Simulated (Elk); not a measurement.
# Optical-spectrum calculation, with input and output: Pt (part 2 of 2)

Pt (Fm-3m, 1 atom in the cell); DFT, PBE, all-electron APW+lo, speed of light scaled, Dirac cores, scalar-relativistic bands, no spin polarisation (Elk 11.2.3 (patched build)); R·Gmax 7.5, 19×19×19 k-mesh. The structure was built on a prototype by a generator; it need not be a known phase. It belongs to a series of runs on one base structure; here: fcc, speed of light scaled by 0.85.

Geometry of the input (Å; fractional positions):
```
0.0000  1.9857  1.9857
1.9857  0.0000  1.9857
1.9857  1.9857  0.0000
Pt 0.0000  0.0000  0.0000
```

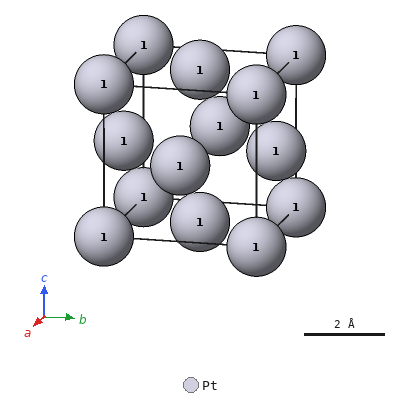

Fig. 1: The structure as given in the input (spheres-only view of the cell 4 times as large as that of the calculation, set on its symmetry axes, seen slightly off an axis; atoms are numbered from 1 in the order of the input).

### INFO.OUT, continued
```
Maximum angular momentum used for
 APW functions            :    8
 outer part of muffin-tin :    6
 inner part of muffin-tin :    3

Total nuclear charge    :   -78.00000000
Total core charge       :    48.00000000
Total valence charge    :    30.00000000
Total excess charge     :    0.000000000
Total electronic charge :    78.00000000

Effective Wigner radius, rₛ :   0.6864386296

Number of empty states         :     10
Total number of valence states :     26
Total number of core states    :     48

Third-order local-orbitals added for an l without core states : T
Total number of local-orbitals :     38

Exchange-correlation functional :     20     0     0
 Perdew-Burke-Ernzerhof, Phys. Rev. Lett. 77, 3865 (1996)
 gradient requirement :    1
 generalised gradient approximation (GGA)

Smearing type :    3
 Fermi-Dirac
Smearing width :   0.3000000000E-02
Effective electronic temperature (K) :    947.3250744

Mixing type :    3
 Broyden mixing, J. Phys. A: Math. Gen. 17, L317 (1984)

Kohn-Sham potential initialised from atomic data

┌──────────────────────────────┐
│ Self-consistent loop started │
└──────────────────────────────┘

┌─────────────────┐
│ Loop number : 1 │
└─────────────────┘

Energies :
 Fermi                       :     0.27072626391969
 sum of occupied eigenvalues :     -11792.843825752
 electron kinetic            :      23414.533752099
 core electron kinetic       :      22608.214622337
 Coulomb                     :     -42052.972345193
 Coulomb potential           :     -34733.768295839
 nuclear-nuclear             :     -1858.3864703864
 electron-nuclear            :     -45700.677611514
 Hartree                     :      5506.0917367078
 Madelung                    :     -24686.088197273
 xc potential                :     -473.60928201243
 exchange                    :     -364.18347445562
 correlation                 :     -4.7897255917548
 electron entropic           :    -0.13332945746697E-02
 total energy                :     -19007.413126436

Charges :
 core                        :    48.00000000
 valence                     :    30.00000000
 interstitial                :    2.002419481
 muffin-tins (core leakage)
  species : 1 (Pt)
   atom 1                    :    75.99758052     (  0.5506061009E-03)
 total in muffin-tins        :    75.99758052
 total calculated charge     :    77.99907577
 total charge                :    78.00000000
 error                       :   0.9242271766E-03

┌─────────────────┐
│ Loop number : 2 │
└─────────────────┘

Energies :
 Fermi                       :     0.27150819009430
 sum of occupied eigenvalues :     -11792.917496591
 electron kinetic            :      23414.401321678
 core electron kinetic       :      22608.061025411
 Coulomb                     :     -42053.210646805
 Coulomb potential           :     -34733.592838567
 nuclear-nuclear             :     -1858.3864703864
 electron-nuclear            :     -45701.339874082
 Hartree                     :      5506.5156976631
 Madelung                    :     -24686.414227522
 xc potential                :     -473.72597970114
 exchange                    :     -364.19481177314
 correlation                 :     -4.7897182489211
 electron entropic           :    -0.13357132347159E-02
 total energy                :     -19007.795190863

Charges :
 core                        :    48.00000000
 valence                     :    30.00000000
 interstitial                :    1.997617814
 muffin-tins (core leakage)
  species : 1 (Pt)
   atom 1                    :    76.00238219     (  0.5492448194E-03)
 total in muffin-tins        :    76.00238219
 total calculated charge     :    77.99907758
 total charge                :    78.00000000
 error                       :   0.9224229561E-03

RMS change in Kohn-Sham potential (target) :   0.4310098732     (  0.1000000000E-05)
Absolute change in total energy (target)   :   0.3820644269     (  0.1000000000E-04)

[... loops left out ...]

┌──────────────────┐
│ Loop number : 16 │
└──────────────────┘

Energies :
 Fermi                       :     0.42642117745108
 sum of occupied eigenvalues :     -11784.689421847
 electron kinetic            :      23423.292028520
 core electron kinetic       :      22608.945698722
 Coulomb                     :     -42060.887763146
 Coulomb potential           :     -34724.966870335
 nuclear-nuclear             :     -1858.3864703864
 electron-nuclear            :     -45725.856741558
 Hartree                     :      5523.3554487984
 Madelung                    :     -24698.404327978
 xc potential                :     -483.01458003206
 exchange                    :     -364.63552734355
 correlation                 :     -4.7885946574885
 electron entropic           :    -0.14370193118215E-02
 total energy                :     -19007.021293646

Charges :
 core                        :    48.00000000
 valence                     :    30.00000000
 interstitial                :    1.762288509
 muffin-tins (core leakage)
  species : 1 (Pt)
   atom 1                    :    76.23771149     (  0.4932494736E-03)
 total in muffin-tins        :    76.23771149
 total calculated charge     :    77.99914665
 total charge                :    78.00000000
 error                       :   0.8533511250E-03

RMS change in Kohn-Sham potential (target) :   0.1500796811E-07 (  0.1000000000E-05)
Absolute change in total energy (target)   :   0.8511680790E-05 (  0.1000000000E-04)

Convergence targets achieved

┌──────────────────┐
│ Loop number : 17 │
└──────────────────┘

Energies :
 Fermi                       :     0.42642118383354
 sum of occupied eigenvalues :     -11784.689421331
 electron kinetic            :      23423.292029024
 core electron kinetic       :      22608.945698931
 Coulomb                     :     -42060.887763120
 Coulomb potential           :     -34724.966870223
 nuclear-nuclear             :     -1858.3864703864
 electron-nuclear            :     -45725.856741577
 Hartree                     :      5523.3554488435
 Madelung                    :     -24698.404328008
 xc potential                :     -483.01458013251
 exchange                    :     -364.63552734462
 correlation                 :     -4.7885946570820
 electron entropic           :    -0.14370193054483E-02
 total energy                :     -19007.021293117

Charges :
 core                        :    48.00000000
 valence                     :    30.00000000
 interstitial                :    1.762288503
 muffin-tins (core leakage)
  species : 1 (Pt)
   atom 1                    :    76.23771150     (  0.4932494715E-03)
 total in muffin-tins        :    76.23771150
 total calculated charge     :    77.99914665
 total charge                :    78.00000000
 error                       :   0.8533511321E-03

┌──────────────────────────────┐
│ Self-consistent loop stopped │
└──────────────────────────────┘

Warning : core states of species 1 leak from the muffin-tin :   0.4932494715E-03

Wrote STATE.OUT
```

### File EVALCORE.OUT
```
Species :    1 (Pt), atom :    1
 n =  1, l =  0, k =  1 :   -3012.301386
 n =  2, l =  0, k =  1 :   -541.6199917
 n =  2, l =  1, k =  1 :   -518.2103392
 n =  2, l =  1, k =  2 :   -420.6137181
 n =  3, l =  0, k =  1 :   -127.2031685
 n =  3, l =  1, k =  1 :   -116.9828849
 n =  3, l =  1, k =  2 :   -95.39991359
 n =  3, l =  2, k =  2 :   -79.41900934
 n =  3, l =  2, k =  3 :   -75.23134663
 n =  4, l =  0, k =  1 :   -27.30925597
 n =  4, l =  1, k =  1 :   -23.00598501
 n =  4, l =  1, k =  2 :   -17.82475656
 n =  4, l =  2, k =  2 :   -11.18309643
 n =  4, l =  2, k =  3 :   -10.31958502
 n =  5, l =  0, k =  1 :   -3.653747584
```

### File LINENGY.OUT
```
Species : 1 (Pt), atom : 1
 APW functions :
  l = 0, energy derivative = 0 :   0.1500000000
  l = 1, energy derivative = 0 :   0.1500000000
  l = 2, energy derivative = 0 :   0.1500000000
  l = 3, energy derivative = 0 :   0.1500000000
  l = 4, energy derivative = 0 :   0.1500000000
  l = 5, energy derivative = 0 :   0.1500000000
  l = 6, energy derivative = 0 :   0.1500000000
  l = 7, energy derivative = 0 :   0.1500000000
  l = 8, energy derivative = 0 :   0.1500000000
 local-orbital functions :
  l.o. = 1, l = 0, energy derivative = 0 :   0.1500000000
  l.o. = 1, l = 0, energy derivative = 1 :   0.1500000000
  l.o. = 2, l = 1, energy derivative = 0 :   0.1500000000
  l.o. = 2, l = 1, energy derivative = 1 :   0.1500000000
  l.o. = 3, l = 2, energy derivative = 0 :   0.1500000000
  l.o. = 3, l = 2, energy derivative = 1 :   0.1500000000
  l.o. = 4, l = 3, energy derivative = 0 :   0.1500000000
  l.o. = 4, l = 3, energy derivative = 1 :   0.1500000000
  l.o. = 5, l = 3, energy derivative = 0 :   0.1500000000
  l.o. = 5, l = 3, energy derivative = 0 :   -1.884598151
  l.o. = 6, l = 1, energy derivative = 0 :   0.1500000000
  l.o. = 6, l = 1, energy derivative = 0 :   -1.597643627
  l.o. = 7, l = 2, energy derivative = 0 :   0.1500000000
  l.o. = 7, l = 2, energy derivative = 0 :   0.4024312300
  l.o. = 8, l = 3, energy derivative = 0 :   0.1500000000
  l.o. = 8, l = 3, energy derivative = 1 :   0.1500000000
  l.o. = 8, l = 3, energy derivative = 2 :   0.1500000000
```

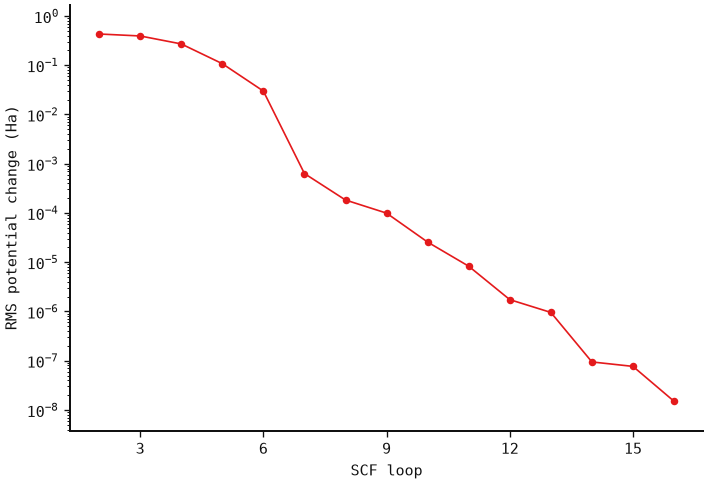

Fig. 2: Convergence of the self-consistent field: RMS potential change against the SCF loop. The residual falls at every step.

### Results in brief

| quantity | value |
| --- | --- |
| outcome | converged |
| space group (tolerance 0.01 Å) | Fm-3m (225) |
| total energy | −19007.021293 hartree |
| Fermi energy | 0.426421 hartree |
| wall time | 46 s |
| peak memory | 0.09 GiB |

### Notes

The program warns: core states of species 1 leak from the muffin-tin. Spin–orbit coupling is left out, which matters for Pt.

Hardware used: one thread of Arm Neoverse V2. The host was shared with other jobs.
